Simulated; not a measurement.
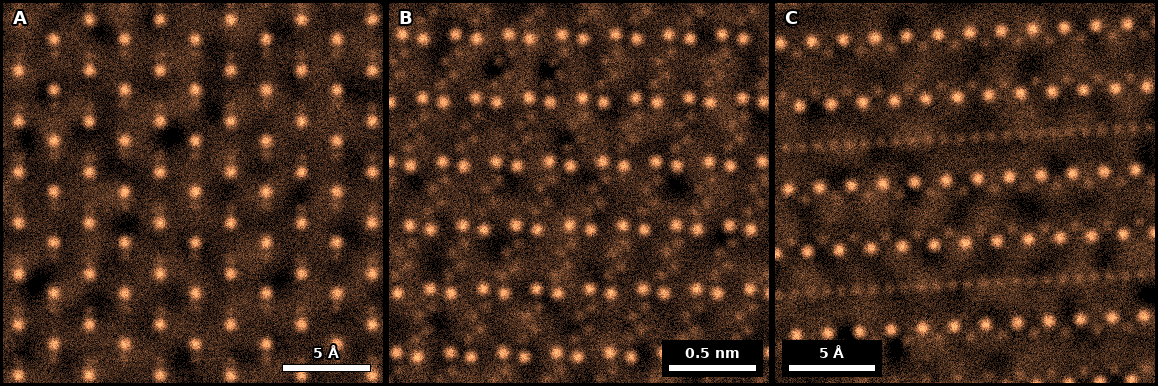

Three views of ThAs$_{2}$ (P4/nmm, No. 129) along different zone axes. The image is simulated as a sum over atoms of Z^1.7, blurred by a 0.50 Å probe (no channelling). The display is stretched by a gamma of 0.65; percentages refer to the linear signal. Shot noise and the speckle of an amorphous layer were added. Structure: coordinates from a relaxation at fixed volume with DFT PBE, scalar-relativistic, plane waves, PAW.

```cif
data_structure
_symmetry_space_group_name_H-M 'P4/nmm:1'
_symmetry_Int_Tables_number 129
_cell_length_a 4.1288
_cell_length_b 4.1288
_cell_length_c 8.5329
_cell_angle_alpha 90.000
_cell_angle_beta 90.000
_cell_angle_gamma 90.000
_cell_volume 145.46
loop_
_atom_site_label
_atom_site_type_symbol
_atom_site_symmetry_multiplicity
_atom_site_Wyckoff_symbol
_atom_site_fract_x
_atom_site_fract_y
_atom_site_fract_z
_atom_site_occupancy
Th1 Th 2 c 0.50000 0.00000 0.28252 1
As1 As 2 c 0.50000 0.00000 0.64042 1
As2 As 2 a 0.00000 0.00000 0.00000 1
```

Q: Match the panels to the zone axes [201], [210] and [211].

A is [201]: projected cell 2.97 × 4.13 Å, 90°, plane group p2mg. B is [211]: projected cell 3.11 × 3.90 Å, 108°, plane group p2. C is [210]: projected cell 1.85 × 8.53 Å, 90°, plane group p2mg.

Cost: the PBE fixed-volume relaxation behind this (6 atoms in its input) took 11 s (wall time) on 8 threads of Arm Neoverse V2. Launch command: `dft run input.yaml --threads 8 --pin off --max-ram 12288MiB --backend cpu --events-out ev --progress --plain --runs-dir out`. The host was shared, so the time is rough. The program was a development build.
